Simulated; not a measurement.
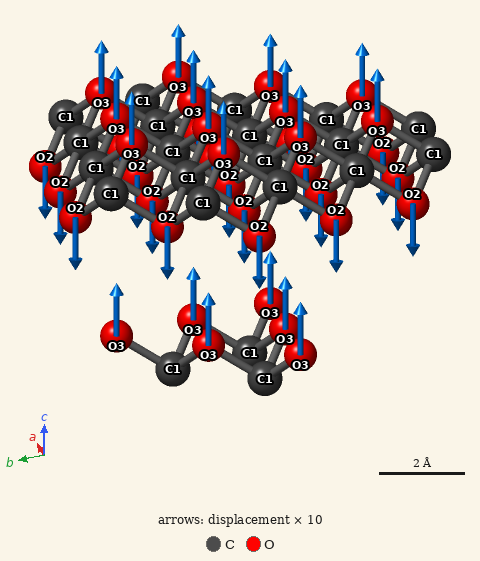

A relaxation of solid CO$_{2}$ (built on the ZrS2-164 type type). The starting structure is drawn; blue arrows show the displacements (the part carried along by the change of the cell is left out), 10 times their true length.

A ball-and-stick model of the atoms within 5.0 Å of the atom that moves most (axes of the cell of the calculation), seen from a free direction.

Theory: DFT, r2SCAN+rVV10, plane waves, PAW. Set-up: plane-wave cutoff 500 eV; k-point mesh 12 × 12 × 4; occupations fermi dirac; smearing width 0.03 eV; no spin polarisation; cell and atoms relaxed; force threshold 0.01 eV/Å; at most 120 steps.

What happened in the run?

Answer. The largest moves relative to the cell, 0.13 Å, are those of O2 and O3. O2 goes along −c. C stays in place. The drawn cell changes as follows: a = b 2.345 → 2.349 Å (+0.2 %), c 5.353 → 4.541 Å (−15.2 %); the volume changes by −14.9 %. The space group stays P-3m1 (No. 164). Over 6 accepted moves (9 points after the start) the energy falls by 13.4 meV per atom. The largest force component goes from 0.038 to 0.0001 eV/Å. Pressure: −0.05 GPa at the start and 0.00 GPa at the end. The line search rejected the trial step at point 4 of the run, counted from 0. The SCF was repeated twice at an unchanged geometry on a basis and grid sized afresh for the cell, which shifted the energy by 1.2 meV per atom at most.

Timing: the r2SCAN+rVV10 relaxation behind this (3 atoms in its input) took 19 s of wall time on 2 threads of Arm Neoverse V2, with a peak memory of 0.39 GiB. The command was `dft run input.yaml --threads 2 --pin off --max-ram 2211MiB --backend cpu --events-out ev --progress --plain --runs-dir out`. The host was shared, and the program was a development build.
